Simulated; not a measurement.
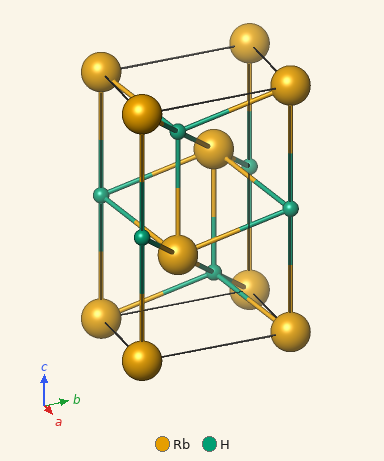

Ball-and-stick representation of a periodic structure, projected slightly off an axis. One conventional unit cell is framed, with atoms on its boundary repeated.

RbH, space group R-3m (No. 166), a = 5.047 Å, b = 5.047 Å, c = 6.393 Å, α = 90.00°, β = 90.00°, γ = 120.00°. The model was built from a structure type filled with these elements by a generator (whether the compound takes this form wasn't checked). The cell was then strained or its atoms displaced on purpose. The program was used for an electronic-structure calculation on it.

This one geometry was computed with an electronic-structure code (DFT, plane waves, PAW) at three levels of theory: r2SCAN, HSE06 and PBE. It was relaxed with r2SCAN and then strained.

Q: How does the band gap change with the level of theory?

A: PBE: a gap of 2.32 eV, indirect; r2SCAN: a gap of 2.88 eV, indirect; HSE06: a gap of 3.25 eV, indirect.

Q: Collect the results in a table.

A:
| level | cutoff (eV) | k-mesh of the run's cell | gap (eV) | pressure (GPa) |
| --- | --- | --- | --- | --- |
| r2SCAN | 500 | 8×8×8 | 2.88 | -0.4 |
| HSE06 | 420 | 6×6×6 | 3.25 | -0.1 |
| PBE | 420 | 8×8×8 | 2.32 | 0.2 |

Gaps are taken on the k-mesh, the band path or extra points of each run.

Wall time of the runs with 2 atoms in the input: PBE single point, 1.5 s; r2SCAN single point, 3.3 s; HSE06 single point, 29 s. They ran on 4 threads (processor not recorded). Launch command: `dft run input.yaml --threads 4 --pin off --max-ram 3686MiB --backend cpu --events-out ev --progress --plain --runs-dir out`. Each time covers all that its run computed. The program was a development build.
